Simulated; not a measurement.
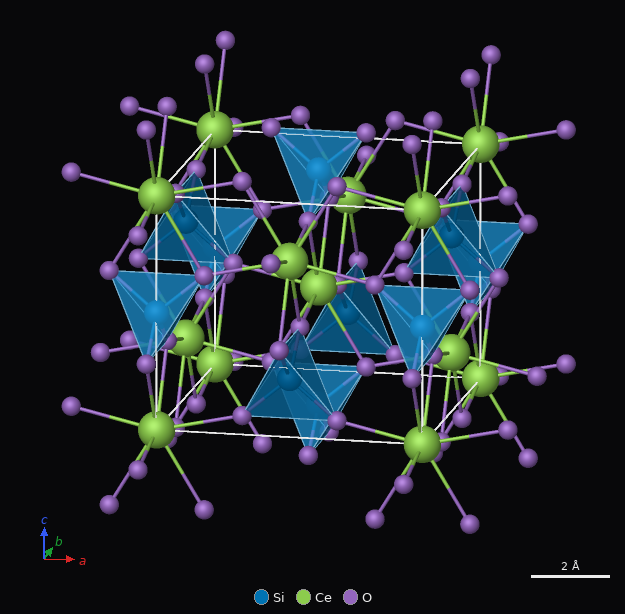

Structure drawing (polyhedral), viewed slightly off an axis. The outline marks the conventional unit cell. Some neighbours outside the box are added.

CeSiO4, space group I4_1/amd (No. 141), a = 7.058 Å, b = 7.058 Å, c = 6.271 Å, α = 90.00°, β = 90.00°, γ = 90.00°. Starting structure: a structure type known for this compound. Earlier steps of the study may have refined or changed the cell and positions. A calculation with the program used it as input.

This one geometry was computed with an electronic-structure code (DFT, plane waves, PAW) at three levels of theory: r2SCAN, PBEsol and LDA.

> Which level gives the highest pressure at this volume, and what does that say about its equilibrium volume?

Highest: r2SCAN (-4.5 GPa) and PBEsol (-4.8 GPa), which points to the largest equilibrium volume. Lowest, with the smallest volume: LDA (-9.2 GPa). Levels within 0.5 GPa of each other can't be told apart.

> How does the band gap change with the level of theory?

LDA: a gap of 1.46 eV on the k-mesh; PBEsol: a gap of 1.49 eV on the k-mesh; r2SCAN: a gap of 1.76 eV on the k-mesh.

> Collect the results in a table.

| level | cutoff (eV) | k-mesh of the run's cell | gap (eV) | pressure (GPa) |
| --- | --- | --- | --- | --- |
| r2SCAN | 500 | 6×6×6 | 1.76 | -4.5 |
| PBEsol | 420 | 6×6×6 | 1.49 | -4.8 |
| LDA | 420 | 6×6×6 | 1.46 | -9.2 |

Gaps are taken on the k-mesh, the band path or extra points of each run.

Wall times with 12 atoms in the input: LDA single point, 7.7 s; PBEsol single point, 8.1 s; r2SCAN single point, 30 s. They ran on 4 threads of Arm Neoverse V1. Launch command: `dft run input.yaml --threads 4 --pin off --max-ram 8192MiB --backend cpu --events-out ev --progress --plain --runs-dir out`. The times give a sense of scale, and aren't a controlled comparison. The hosts were shared, so the times are rough. The program was a development build.
